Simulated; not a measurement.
Consider AlAs.

```xyz
4
Lattice="2.8304 2.8304 0.0000 -2.8304 2.8304 0.0000 0.0000 0.0000 5.8306" Properties=species:S:1:pos:R:3 pbc="T T T"
Al    0.0000    0.0000    0.0000
Al    0.0000    2.8304    2.9153
As    1.4152    1.4152    1.4577
As   -1.4152    1.4152    4.3730
```

Space group I-4m2.

These are results of DFT, PBE, plane-wave PAW, default files, scalar-relativistic, frozen cores, not measurements.

Q: What will maps of the valence pseudo-density and electron localisation function show?

A: Al–As (2.48 Å): ρ at the midpoint is about 0.47 e/Å³; the ELF peaks at about 0.90 between the atoms, as expected for a covalent bond.

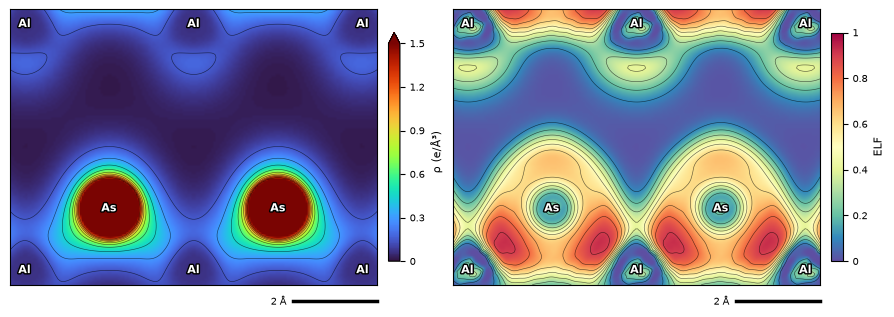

Computed valence pseudo-density and electron localisation function on the (010) plane of the conventional cell, in this order. 

In a PAW calculation such maps are meaningful between the atoms, not at the nuclei.

Run time: the run behind this (2 atoms in its input) needed 45 s of wall time on one thread of Intel Xeon at 2.5 GHz (Skylake/Cascade Lake), with a peak memory of 0.48 GiB. The host was shared, so the time is rough. The program was a development build.
